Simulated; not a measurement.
# Single-point calculation of CoSi

The run: single-point calculation of CoSi (2 atoms in the cell). Method and program: DFT, PBE, PAW with the program's default frozen-core files, scalar-relativistic, spin-polarised.

Its volume is 0.55 times that of the source entry. It belongs to a series of runs on one base structure; here: volume scaled by 0.55, PAW files. Figures and captions count atoms from 1; the log counts them from 0 in places.

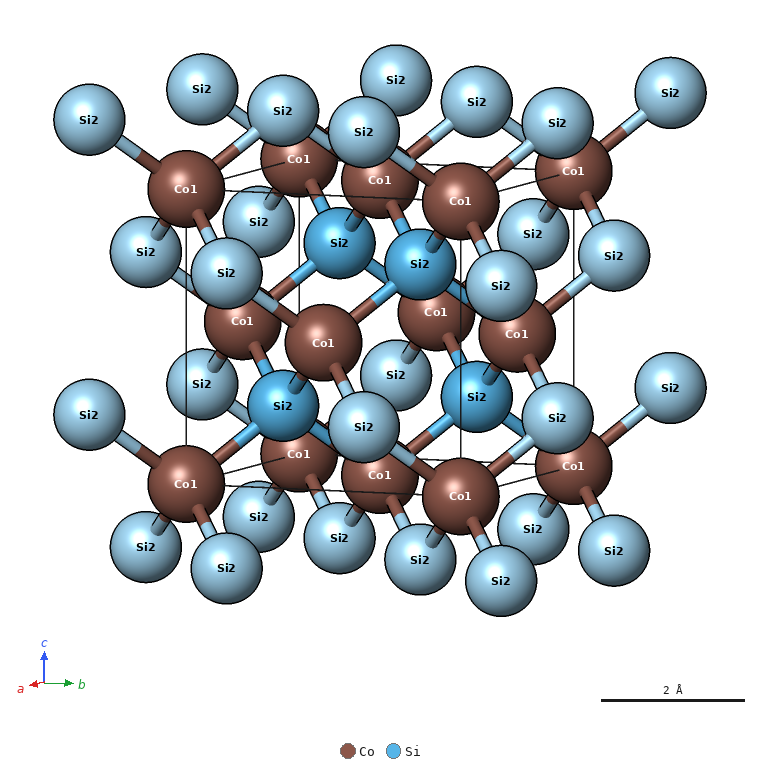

Figure 1. The structure (ball-and-stick view of the cell 4 times as large as that of the calculation, set on its symmetry axes, seen slightly off an axis; neighbours outside the cell are drawn fainter; atoms are numbered from 1 in the order of the input). Near neighbours in the crystal (not all of them lie inside the picture): Co has 4 Si at 1.81 Å; Si has 4 Co at 1.81 Å.

Summary:

```json
{"quantity": "outcome", "value": "converged"}
{"quantity": "space group (tolerance 0.01 Å)", "value": "F-43m (216)"}
{"quantity": "electrons treated", "value": "21"}
{"quantity": "free energy", "value": "−5755.1732 eV"}
{"quantity": "Fermi energy", "value": "20.004 eV"}
{"quantity": "net moment of the cell", "value": "0.00 μB"}
{"quantity": "integrated absolute moment", "value": "0.00 μB"}
{"quantity": "pressure", "value": "214.90 GPa"}
{"quantity": "largest force (length of the vector)", "value": "under 0.001 eV/Å"}
{"quantity": "hardware", "value": "1 thread of Arm Neoverse V2, 24 GiB of memory available, shared host"}
{"quantity": "wall time", "value": "9.8 s"}
{"quantity": "peak memory", "value": "0.35 GiB"}
```

The program warns: starting moments were lost or changed. The cell is under a pressure of 215 GPa at this level, so it is not at its volume of zero pressure.

The input:
```yaml
crystal:
  lattice:
    - [0.0, 2.0847026828, 2.0847026828]
    - [2.0847026828, 0.0, 2.0847026828]
    - [2.0847026828, 2.0847026828, 0.0]
  atoms:
    - { symbol: Co, position: [0.0, 0.0, 0.0], spin: 1.7 }
    - { symbol: Si, position: [0.25, 0.25, 0.25] }
magnetization:
  spin_polarized: true
kpoints:
  mp_grid: { grid: [14, 14, 14] }
scf:
  occupations: { method: fermi_dirac, width: 0.08 }
hamiltonian:
  xc: pbe
  pseudopotentials: { kind: paw }
output:
  forces: true
  stress: true
  eigenvalues: true
  populations: true
  write_density: true
  write_potential: true
  elf: true
  volumetric_format: npy
```

Launched with:
```bash
dft run input.yaml --threads 1 --pin off --max-ram 3072MiB --backend cpu --events-out ev --progress --plain --runs-dir out
```

Log:
```
Engine: dft, aarch64-unknown-linux-gnu
Pseudopotentials: kind: paw
Pseudopotential: Co, paw, valence charge 17, recommended cutoff 420 eV (normal), Co.paw
Pseudopotential: Si, paw, valence charge 4, recommended cutoff 420 eV (normal), Si.paw
Functional definition: PBE
  parameter kappa = 0.804
  parameter beta = 0.06672455060314922
  exchange = pbe_x(kappa = kappa, mu = beta*pi^2/3)
  correlation = pbe_c(beta = beta)
Crystal: 2 atoms, lattice volume = 18.120 Å³
Basis set: ecut = 420 eV, 339 PW (Γ), exchange–correlation on 40×40×40 points (8 copies of the dense FFT grid, shifted against one another)
Bands: 16, of which v1, the nominal top of the filled ones, is band 11 counted from 1 (10 counted from 0)
Symmetry: 24 space group operations
Space group: F-43m (ITA 216), of the structure as read, at distance tolerance 2.6e-5 Å
Magnetic group: BNS 216.74 (UNI 1576), of the structure as read, at distance tolerance 2.6e-5 Å
k-points: 104 of 2744 (time reversal used)
Non-local potential: Co, projectors of the file, l = 0: 3, l = 1: 2, l = 2: 3, l = 3: 1
Non-local potential: Si, projectors of the file, l = 0: 2, l = 1: 2, l = 2: 2
PAW form: soft (Blöchl's): semilocal exchange-correlation on the pseudo side does not see the compensation charge
PAW one-centre angular grid: Co, 590 points (default); XC on 64 Gauss nodes
PAW one-centre angular grid: Si, 110 points (default); XC on 64 Gauss nodes
Initial density: superposition of atomic densities (chi_scale 0.1, normalization cell)
Starting moments: Σ|m| = 1.7 μB on 1 of 2 sites
Initial wavefunctions: pseudopotential atomic-orbital guess
Functional: x = pbe(κ = 0.804, μ = 0.2195149727645171), c = pbe(β = 0.06672455060314922)
SCF iter   1: F=—  HF=-5750.166325 eV  |F-HF|=—  |Δ(HF+E_count)|=         —  Δρ=2.20e-1 (↑2.20e-1 ↓1.12e-1)  dr2=2.18e0  dr2_m=4.21e0  M=0.190 μB ∫|m|=0.229 μB  β_m=0.30  ethr=3.10e-3  ⟨swp⟩=6.0  Hψ=17896  notcnv=0
Mixer restart at iter 1: flushing history
preconditioner: auto → none  [metal: Δε(μ)=0.006 eV  Ē_g=12.396 eV  σ=0.080 eV  W_gap=0.02  n_scr=8 (ndim 8)  ℏωp=31.5 eV  f_vac=0.000  D(μ)=1.12/eV (n_scr^D=14)  sad-step TF]
SCF iter   2: F=—  HF=-5749.806493 eV  |F-HF|=—  |Δ(HF+E_count)|=   3.60e-1  Δρ=1.57e-1 (↑9.22e-2 ↓1.57e-1)  dr2=7.86e-1  dr2_m=2.44e0  M=0.109 μB ∫|m|=0.140 μB  β_m=0.50  ethr=3.10e-3  ⟨swp⟩=2.9  Hψ=8048  notcnv=0  defer=150
SCF iter   3: F=—  HF=-5753.119389 eV  |F-HF|=—  |Δ(HF+E_count)|=    3.31e0  Δρ=7.33e-2 (↑6.87e-2 ↓7.33e-2)  dr2=7.51e-2  dr2_m=8.13e-1  M=0.050 μB ∫|m|=0.072 μB  β_m=0.75  ethr=3.10e-3  ⟨swp⟩=2.5  Hψ=6331  notcnv=0  defer=151
SCF iter   4: F=—  HF=-5755.192208 eV  |F-HF|=—  |Δ(HF+E_count)|=    2.07e0  Δρ=2.67e-2 (↑2.67e-2 ↓2.50e-2)  dr2=3.07e-1  dr2_m=2.41e-4  M=-0.002 μB ∫|m|=0.004 μB  β_m=0.80  ethr=3.58e-4  ⟨swp⟩=2.5  Hψ=8365  notcnv=0  defer=162
SCF iter   5: F=—  HF=-5755.169873 eV  |F-HF|=—  |Δ(HF+E_count)|=   2.23e-2  Δρ=4.92e-3 (↑2.20e-3 ↓4.92e-3)  dr2=6.63e-3  dr2_m=3.41e-4  M=0.001 μB ∫|m|=0.003 μB  β_m=0.79  ethr=3.58e-4  ⟨swp⟩=2.4  Hψ=6239  notcnv=0  defer=164
SCF iter   6: F=—  HF=-5755.172993 eV  |F-HF|=—  |Δ(HF+E_count)|=   3.12e-3  Δρ=7.46e-4 (↑7.46e-4 ↓2.60e-4)  dr2=2.81e-5  dr2_m=2.54e-5  M=0.000 μB ∫|m|=0.001 μB  β_m=0.89  ethr=3.16e-5  ⟨swp⟩=2.3  Hψ=6116  notcnv=0  defer=163
SCF iter   7: F=—  HF=-5755.173185 eV  |F-HF|=—  |Δ(HF+E_count)|=   1.92e-4  Δρ=1.34e-4 (↑1.21e-4 ↓1.34e-4)  dr2=2.34e-7  dr2_m=2.59e-6  M=-0.000 μB ∫|m|=0.000 μB  β_m=0.89  ethr=1.34e-7  ⟨swp⟩=2.0  Hψ=5375  notcnv=0  defer=163
SCF iter   8: F=—  HF=-5755.173185 eV  |F-HF|=—  |Δ(HF+E_count)|=   2.27e-7  Δρ=7.28e-5 (↑7.28e-5 ↓6.19e-5)  dr2=2.19e-6  dr2_m=9.44e-9  M=-0.000 μB ∫|m|=0.000 μB  β_m=0.93  ethr=1.12e-9  ⟨swp⟩=2.0  Hψ=5549  notcnv=0  defer=163
SCF iter   9: F=—  HF=-5755.173185 eV  |F-HF|=—  |Δ(HF+E_count)|=   6.12e-8  Δρ=5.55e-6 (↑5.34e-6 ↓5.55e-6)  dr2=1.23e-8  dr2_m=5.87e-11  M=-0.000 μB ∫|m|=0.000 μB  β_m=0.91  ethr=1.12e-9  ⟨swp⟩=2.0  Hψ=5512  notcnv=0  defer=163
SCF iter  10: F=-5755.173185 eV  HF=-5755.173185 eV  |F-HF|=2.46e-10  |Δ(HF+E_count)|=  8.25e-10  Δρ=7.86e-7 (↑7.86e-7 ↓7.50e-7)  dr2=3.16e-10  dr2_m=3.32e-12  M=-0.000 μB ∫|m|=0.000 μB  ethr=5.86e-11  ⟨swp⟩=8.5  Hψ=18796  notcnv=0
SCF 1 converged in 10 iterations: F = -5755.173185 eV  dr2 = 3.16e-10
  greatest PAW one-centre occupation: 1.003 electrons in one spin orbital (limit 2), on the Co atom at site 0 (counted from 0), in its partial waves of l = 1
```

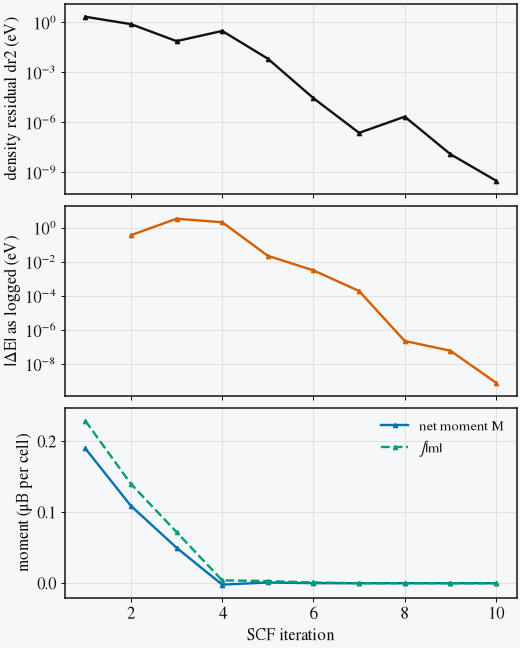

Figure 2. Convergence of the self-consistent field: density residual dr2, size of the energy change and magnetic moment against the SCF iteration. The residual falls unevenly and jumps up by a factor of two or more 2 times on the way down. The net moment goes from 0.2 to 0.0 μB per cell, and ∫|m| falls to zero.

```
WARN: the starting moments were not kept: the SCF closed with an absolute magnetisation of 1.4e-6 μB, where they sum to 1.7 μB in size (1 site). That is at most 0.1 of that sum. Measured as dr2_m measures the in/out step, that magnetisation stands 7.9e-13 eV from none, at or under the dr2_threshold of 1.0e-7 eV: it is no larger than a step whose dr2_m would equal this threshold. The system may hold no moment; this SCF shows only that its start led to no more than that. To try another start: raise the starting moments (crystal.atoms[].spin, magnetization.per_species, magnetization.initial_magnetization, or on a non-collinear deck that types none of these the spinor_matrix: blocks that start its atoms; where the total moment is fixed, keep their sum and leave initial_magnetization as it is; typed ones take the place of any that the run laid by itself, positive ones on a crystal's lanthanoids without a Hubbard term where scf.initial_density.shell_occupations: [] is typed) or, if the notice of its spin-set hold's release reads "site moments contracting" or "site moments show no strong build", lengthen the hold (scf.mixing.spin_hold: { on: { confirm: 4 } }). Each may lead to a state that holds a moment. A second SCF, from the converged charge density, with the starting moments and any scf.initial_density.shell_occupations laid on it anew, would have followed, and was not run: the deck does not ask for one (magnetization.retry_lost_moments is false, the default). To let it run, set magnetization.retry_lost_moments: true and run the deck again, where that key's refused combinations let it; where memory then withholds it, that run's warning says so.
SCF converged after 10 iterations
Magnetization: -0.0000 μB (10.5000 up, 10.5000 down)
Absolute magnetization: 0.0000 μB (∫|ρ↑−ρ↓|, with the PAW one-centre terms)
Spin contamination: 0.0000 ħ² per cell (⟨S²⟩ above its minimum at these occupations)
Per-site moments (μB) at R_I (Å): [(3.1010740544877857e-7, 0.7447297615899788), (-2.9019597981421467e-7, 0.7447297615899788)]
Free energy (F): -5755.173185 eV
Harris-Foulkes:  -5755.173185 eV  (|F-HF|=2.46e-10)
Internal energy: -5755.161819 eV  (E = F + TS)
E sigma→0 (E₀):  -5755.167502 eV
Entropy (-TS):   -0.011366 eV (-5.683 meV/atom)
Fermi energy:    20.004253 eV
--- Per-component energies (eV) ---
  E_band       = -184.220935
  E_kinetic    = 536.040433
  E_local      = -3413.552210  (includes V_loc(G=0)·N_el)
  E_nonlocal   = 509.988419
  E_hartree    = 1492.949277
  E_xc         = -225.193077
  E_vxc        = -266.320352  (∫ρ·V_xc dr)
  E_paw        = -2052.302828  (= ΣΔE_a)
  E_vpaw       = -536.277284  (= ΣTr[D̂ρ^β])
  E_aug_tail   = 0.000131  (compensation charges beyond the density's cutoff)
  E_ewald      = -2603.091965
  E_smearing   = -0.011366  (= −TS)
  E_closure    = 0.000000  (closes the sum)
  Σ components = -5755.173185   (vs F -5755.173185, Δ=0.00e0)
--- Forces (eV/Å), atoms counted from 1 ---
  atom   1  Co    -0.00000000     0.00000000     0.00000000
  atom   2  Si     0.00000000     0.00000000     0.00000000
  max |Σ_I F_I| component: 4.44e-16 eV/Å
--- Stress (GPa, compression-positive) ---
      214.899317       0.000000       0.000000
       -0.000000     214.899317      -0.000000
        0.000000      -0.000000     214.899317
  P = ⅓ Tr σ = 214.8993 GPa (2148.993 kbar)
--- Band table (eV; the first three rows and the last of 208) ---
  k-point 0 ↑: bands = ["-75.2814", "-38.7885", "-38.7885", "-38.7885", "5.8670", "15.2488", "15.2488", "15.2488", "17.0687", "17.0687", "29.4516", "29.4516", "29.4516", "32.3899", "32.3899", "32.3899"]
  k-point 1 ↑: bands = ["-75.2815", "-38.7915", "-38.7889", "-38.7889", "6.0021", "15.1931", "15.2890", "15.2890", "17.0453", "17.0453", "28.2714", "29.3353", "29.3353", "32.5609", "32.5609", "32.7132"]
  k-point 2 ↑: bands = ["-75.2820", "-38.7999", "-38.7898", "-38.7898", "6.4025", "15.0292", "15.3898", "15.3898", "17.0012", "17.0012", "26.1227", "29.0330", "29.0330", "32.6488", "32.8575", "32.8575"]
  k-point 103 ↓: bands = ["-75.2854", "-38.8330", "-38.8224", "-38.8069", "12.5912", "12.9898", "15.2158", "16.1091", "17.5230", "18.3753", "19.2689", "20.3321", "21.8922", "32.2472", "32.7471", "34.8091"]
--- Löwdin populations: 2 sites ---
  site symbol       q [e]    m [muB]
     0     Co     17.0089     0.0000
     1     Si      3.7439    -0.0000
  spilling = 0.011772 (of n_electrons = 21.000000)
```

File populations.tsv:
```
# site	symbol	l	j	q_up	q_dn
# orbitals = lowdin
# n_electrons = 21.000000
# spilling = 0.011772
0	Co	0_3S	-	0.954718	0.954718
0	Co	0_4S	-	0.302020	0.302020
0	Co	1_3P	-	2.974876	2.974876
0	Co	2_3D	-	4.272840	4.272840
1	Si	0_3S	-	0.617936	0.617937
1	Si	1_3P	-	1.254000	1.254001
```

File rho_z.tsv:
```
# z_ang	rho[e/angstrom^3]	rho_spin[e/angstrom^3]
# format = dft-planar-average/11
# lattice	0.000000000	2.084702683	2.084702683
# lattice	2.084702683	0.000000000	2.084702683
# lattice	2.084702683	2.084702683	0.000000000
# sites	2
# site	27	0.000000000	0.000000000	0.000000000
# site	14	1.042351341	1.042351341	1.042351341
0.000000	3.281757e0	-1.717038e-7
0.147411	2.981877e0	-2.717902e-7
0.294821	2.253813e0	-3.637838e-7
0.442232	1.522461e0	-4.017320e-7
0.589643	1.005781e0	-3.821792e-7
0.737054	6.965349e-1	-3.260529e-7
0.884464	5.214108e-1	-2.584025e-7
1.031875	4.260193e-1	-1.998138e-7
1.179286	3.784417e-1	-1.636289e-7
1.326697	3.563677e-1	-1.532861e-7
1.474107	3.465953e-1	-1.594214e-7
1.621518	3.440509e-1	-1.660613e-7
1.768929	3.498993e-1	-1.607349e-7
1.916340	3.742338e-1	-1.382432e-7
2.063750	4.391089e-1	-1.002704e-7
2.211161	5.820413e-1	-5.894055e-8
2.358572	8.691196e-1	-3.439524e-8
2.505983	1.385730e0	-4.031330e-8
2.653393	2.143367e0	-6.871658e-8
2.800804	2.919976e0	-1.070033e-7
```

File v_z.tsv:
```
# z_ang	v_es[eV]	v_tot_up[eV]	v_tot_dn[eV]
# format = dft-planar-average/11
# xc	pbe
# density_cutoff_ev	1680
# datasets	Co=:simpson_from_first_knot:soft	Si=:simpson_from_first_knot:soft
# lattice	0.000000000	2.084702683	2.084702683
# lattice	2.084702683	0.000000000	2.084702683
# lattice	2.084702683	2.084702683	0.000000000
# sites	2
# site	27	0.000000000	0.000000000	0.000000000
# site	14	1.042351341	1.042351341	1.042351341
0.000000	-1.058864e0	-1.687360e1	-1.687361e1
0.147411	-3.101679e0	-1.918057e1	-1.918057e1
0.294821	-4.223972e0	-2.030101e1	-2.030102e1
0.442232	-4.245260e0	-2.001856e1	-2.001857e1
0.589643	-3.131629e0	-1.837159e1	-1.837159e1
0.737054	-1.018687e0	-1.558805e1	-1.558806e1
0.884464	1.767621e0	-1.204014e1	-1.204014e1
1.031875	4.822963e0	-8.192786e0	-8.192787e0
1.179286	7.854608e0	-4.400007e0	-4.400008e0
1.326697	1.078909e1	-8.384226e-1	-8.384229e-1
1.474107	1.355179e1	2.273475e0	2.273475e0
1.621518	1.580132e1	4.672503e0	4.672502e0
1.768929	1.703837e1	5.978431e0	5.978431e0
1.916340	1.696713e1	5.841474e0	5.841474e0
2.063750	1.564504e1	4.278819e0	4.278820e0
2.211161	1.331234e1	1.454705e0	1.454706e0
2.358572	1.039847e1	-2.239691e0	-2.239691e0
2.505983	7.341394e0	-6.257777e0	-6.257777e0
2.653393	4.407250e0	-1.016077e1	-1.016077e1
2.800804	1.571215e0	-1.375745e1	-1.375745e1
```

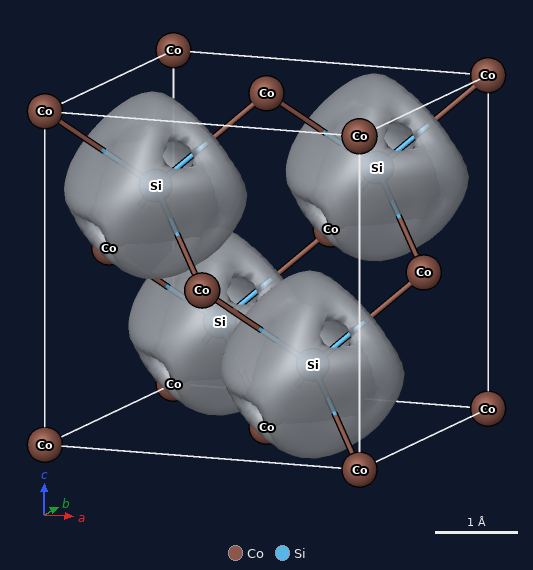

Figure 3. Isosurface of the electron localisation function at 0.5 (grey), seen slightly off an axis. Only the valence region is drawn (cores and ρ < 0.01 e/Å³ removed). Sticks mark near contacts. The outline is the cell set on symmetry axes. Along the contacts the grid gives the following. Co–Si (1.81 Å): the ELF is about 0.45 at the midpoint. The fields are those of the smooth PAW valence density.

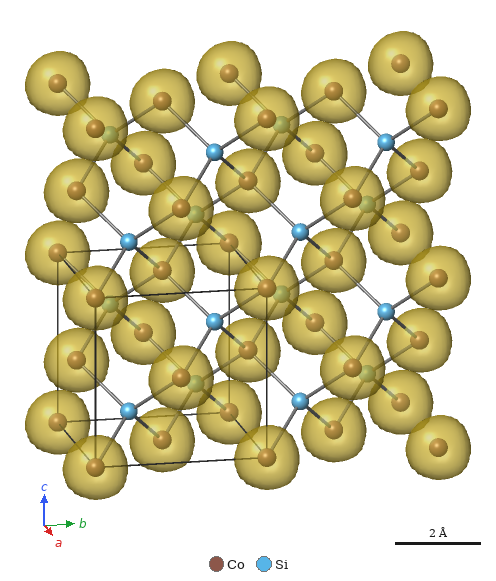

Figure 4. Isosurface of the valence electron density at 1.5 e/Å³ (yellow), seen slightly off an axis. Sticks mark near contacts. The outline is the cell set on symmetry axes. At this value the density breaks into separate islands; it holds about 65 % of the electrons treated as valence (semicore included). It is pinched off along the Co–Si (1.81 Å) contacts. On the grid the lowest density along these lines, outside the cores, is 0.87 e/Å³ (Co–Si, 1.81 Å).
